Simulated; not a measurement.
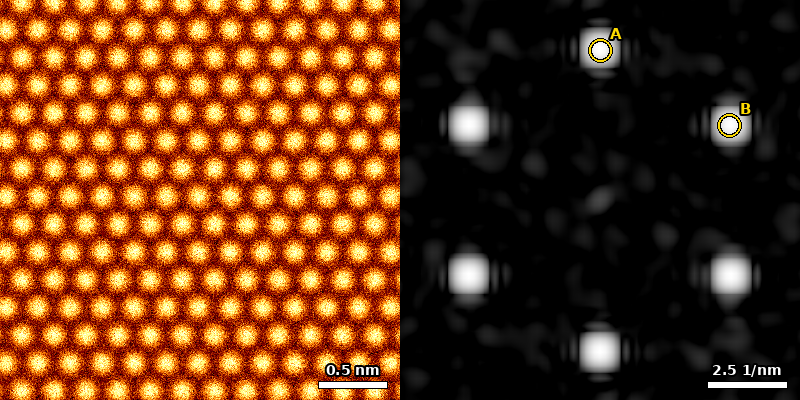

Dark-field STEM-like image of a crystal. Simulation: incoherent imaging, intensity Z^1.7 per atom, probe width 1.30 Å, thin sample. The display is stretched by a gamma of 0.65; percentages refer to the linear signal. Shot noise was added.

The right panel is the modulus of the image's Fourier transform on a logarithmic scale.

Which lattice spacings do the marked spots stand for, and what angle do A and B enclose?

Answer. A: 2.1 Å, B: 2.1 Å; A and B enclose about 60°.

The crystal is Li (Fd-3m, No. 227) along [111]; the spots are (0 -2 2) and (-2 0 2). Model: the geometry relaxed with DFT PBE, scalar-relativistic, plane waves, PAW; the starting structure was generated, so it need not be a known form of this composition.

The PBE cell relaxation behind this (2 atoms in its input) needed 4.3 s of wall time on one thread (processor not recorded). The program was a development build.
